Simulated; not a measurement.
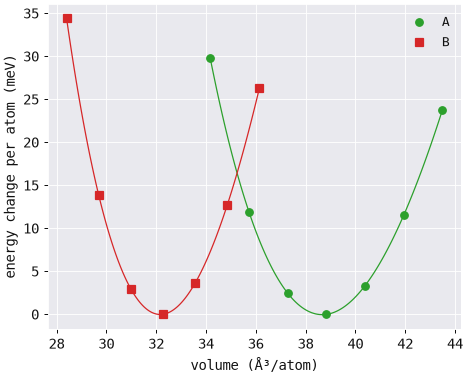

The figure compares two calculations of the energy against volume, each curve from its own zero. The first is for Yb, space group P6_3/mmc (No. 194).

The cell holds 2 atoms.

Computed with an electronic-structure code: plane-wave DFT, scalar-relativistic PAW made under PBE with cores redone for the functional, no dispersion; the given relaxed cell is scaled uniformly, energy at zero smearing counts from the unscaled cell, pressure at the given Fermi-Dirac smearing is positive in compression. Level: RPBE, no spin polarisation.

wave cutoff 420 eV; smearing width 0.1 eV; k mesh 11×11×6.

In the second, the level changes from RPBE to PBEsol, each curve being scaled from that level's own relaxed cell. The second calculation uses k mesh 12×12×6.

Which of A and B is the second calculation, and what did the change do?

B. The equilibrium volume falls from 38.67 to 32.17 Å³/atom (−17 %) and the bulk modulus rises from 15.2 to 20.6 GPa (+36 %).

V0 and the bulk modulus come from third-order Birch–Murnaghan fits.

Wall time of the runs with 2 atoms in the input: RPBE equation of state (7 runs), 3.1 to 5.5 s each on 2 threads of Intel Xeon Platinum 8488C (Sapphire Rapids); PBEsol equation of state (7 runs), 4.2 to 7.3 s each on 2 threads of Arm Neoverse V1. This isn't a like-for-like benchmark. The hosts were shared with other jobs. The program was a development build.
